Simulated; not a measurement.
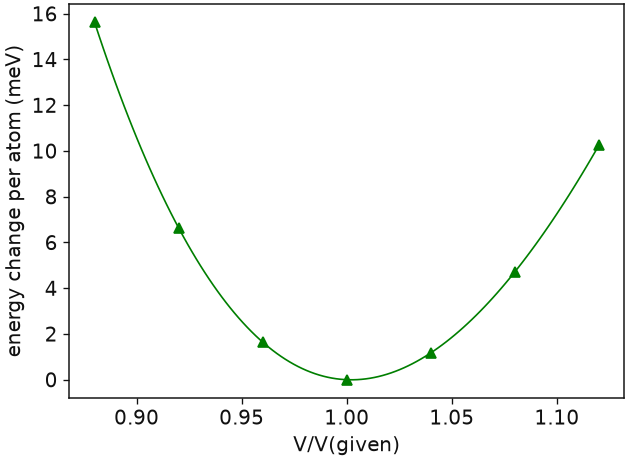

The picture above shows the energy change per atom against V/V(given).

Calculation: plane-wave DFT, scalar-relativistic PAW made under PBE with cores redone for the functional, no dispersion; the given relaxed cell is scaled uniformly, energy at zero smearing counts from the unscaled cell, pressure at the given Fermi-Dirac smearing is positive in compression. Level: PBE, no spin polarisation.

For which of these solids was it computed?
A. Li, Fm-3m (No. 225), 20.2 Å³/atom
B. Pd, P6_3/mmc (No. 194), 15.4 Å³/atom
C. Re, P6/mmm (No. 191), 15.2 Å³/atom

A, Li: energy change per atom from 0.00 meV to 15.63 meV, V0 20.21 Å³/atom, B0 13.8 GPa. The others give: Re, energy change per atom from 0 meV to 297 meV, V0 15.19 Å³/atom, B0 347 GPa; Pd, energy change per atom from 0 meV to 146 meV, V0 15.36 Å³/atom, B0 167 GPa.

Run times: 21 timed runs behind this (PBE equation of state) took 2.9 to 14 s of wall time each (median 5.8 s), on one thread (processor not recorded). The program was a development build.
